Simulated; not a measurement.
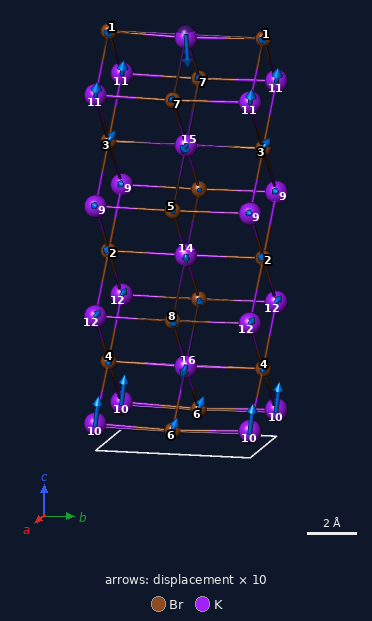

This is a relaxation of a slab of composition Br8K8. The starting structure is drawn faded, the final one solid; blue arrows show the displacements, 10 times their true length.

The picture is a ball-and-stick view of the cell of the calculation, outlined in the plane, without the vacuum, seen slightly off an axis.

Theory: DFT, PBEsol, PAW, plane waves.

The input:
```yaml
crystal:
  lattice:
    - [3.275000, -3.275000, 0.000000]
    - [0.000000, 0.000000, 6.550000]
    - [-20.654888, -20.654888, 0.000000]
  atoms:
    - { symbol: Br, position: [0.505238, 0.004046, 0.777783] }
    - { symbol: Br, position: [0.494212, 0.003085, 0.460249] }
    - { symbol: Br, position: [0.505701, 0.996174, 0.617680] }
    - { symbol: Br, position: [0.496331, 0.998755, 0.302358] }
    - { symbol: Br, position: [0.002329, 0.499314, 0.539909] }
    - { symbol: Br, position: [0.002820, 0.495556, 0.221314] }
    - { symbol: Br, position: [0.005709, 0.504532, 0.697980] }
    - { symbol: Br, position: [0.003204, 0.498298, 0.382168] }
    - { symbol: K, position: [0.996370, 0.002869, 0.539891] }
    - { symbol: K, position: [0.999959, 0.996466, 0.223044] }
    - { symbol: K, position: [0.995903, 0.998536, 0.698201] }
    - { symbol: K, position: [0.001993, 0.995979, 0.381181] }
    - { symbol: K, position: [0.501517, 0.499349, 0.777521] }
    - { symbol: K, position: [0.498228, 0.499284, 0.461026] }
    - { symbol: K, position: [0.505695, 0.504294, 0.619619] }
    - { symbol: K, position: [0.499487, 0.502358, 0.301594] }
kpoints:
  mp_grid: { grid: [6, 4, 1] }
hamiltonian:
  xc: pbesol
scf:
  occupations: { method: fermi_dirac, width: 0.01 }
relax:
  f_tol: 0.03
  max_steps: 80
  escape_saddle: false
  adjacent_minimum: "off"
output:
  forces: true
  eigenvalues: true
  populations: true
```

Run as
```bash
dft run in.yaml --threads 8 --pin off --max-ram 118750MiB --runs-dir r --events-out ev --progress --plain --backend cuda --devices 0, --max-vram 170GiB
```

> Which element moves most?

Potassium: up to 0.15 Å, against 0.07 Å for bromine.

> What did the optimiser do to the structure, and how much energy did it gain?

K13 moves most relative to the structure's centre: 0.15 Å along the normal (−c). By element the largest moves are K 0.15 Å, Br 0.07 Å. The lattice vectors keep their values. Among the contacts that change: Br4–K10 3.288 → 3.171 Å, Br1–K11 3.312 → 3.212 Å, Br7–K13 3.267 → 3.171 Å, Br4–K10 (another image) 3.264 → 3.172 Å. Among the angles between lasting bonds that change: K13–Br7–K13 89.8° → 93.8°, Br4–K10–Br4 90.0° → 93.8°, K13–Br1–K13 179.3° → 175.7°. After 3 geometry steps the energy has fallen by 50.5 meV per cell of the calculation. Largest force component: 0.14 eV/Å at the start, 0.0092 eV/Å at the end. The run took 3.5 s on 1 × NVIDIA GB200 with 8 threads of Arm Neoverse-V2, peak memory 1.9 GiB.
